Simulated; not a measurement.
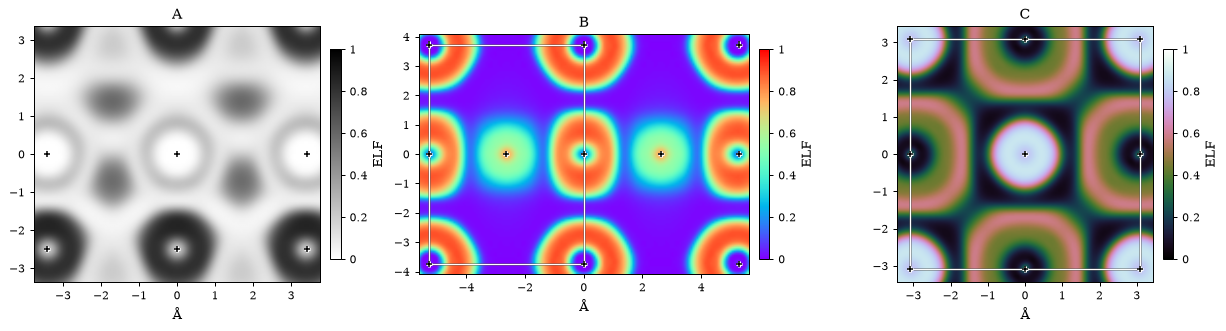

The electron localisation function of 3 systems, each on a plane through atoms (crosses mark nuclei in the plane).

Theory: DFT, r2SCAN+rVV10, plane waves, PAW.

System 1: In$_{2}$O$_{3}$, the (010) plane of the conventional cell. Space group P-3m1; started from the A-type La2O3 prototype, which need not be the ambient phase.

System 2: CsHgCl$_{3}$, the (101̄) plane of the conventional cell. Space group Pm-3m; started from the cubic perovskite prototype, which need not be the ambient phase.

System 3: LuBi, the (010) plane of the conventional cell. Space group Fm-3m; started from the rocksalt prototype, which need not be the ambient phase.

```
CELL_PARAMETERS angstrom
6.16990 0.00000 0.00000
0.00000 6.16990 0.00000
0.00000 0.00000 6.16990
ATOMIC_POSITIONS crystal
Lu 0.00000 0.00000 0.00000
Lu 0.50000 0.50000 0.00000
Lu 0.50000 0.00000 0.50000
Lu 0.00000 0.50000 0.50000
Bi 0.50000 0.00000 0.00000
Bi 0.00000 0.50000 0.00000
Bi 0.00000 0.00000 0.50000
Bi 0.50000 0.50000 0.50000
```

Q: Match each panel to its system.

A: Panel A is system 1, In$_{2}$O$_{3}$: the plane holds In and O. Panel B is system 2, CsHgCl$_{3}$: the plane holds Cs, Hg and Cl. Hg–Cl (2.64 Å): the ELF peaks at about 0.80 in the valence shell of Cl, 0.8 Å from its nucleus, and drops to about 0.15 between the two atoms. Panel C is system 3, LuBi: the plane holds Lu and Bi. Lu–Bi (3.08 Å): the ELF peaks at about 0.60 in the valence shell of Bi, 1.4 Å from its nucleus, and is about 0.50 at the midpoint.

Wall-clock times: r2SCAN+rVV10 single point (5 atoms), 19 s; r2SCAN+rVV10 relaxation (2 runs, 2 to 5 atoms), 18 to 22 s each. They ran on 2 threads of Arm Neoverse V1. Launch command: `dft run input.yaml --threads 2 --pin off --max-ram 2211MiB --backend cpu --events-out ev --progress --plain --runs-dir out`. This isn't a like-for-like benchmark. The hosts were shared, so the times are rough. The program was a development build.
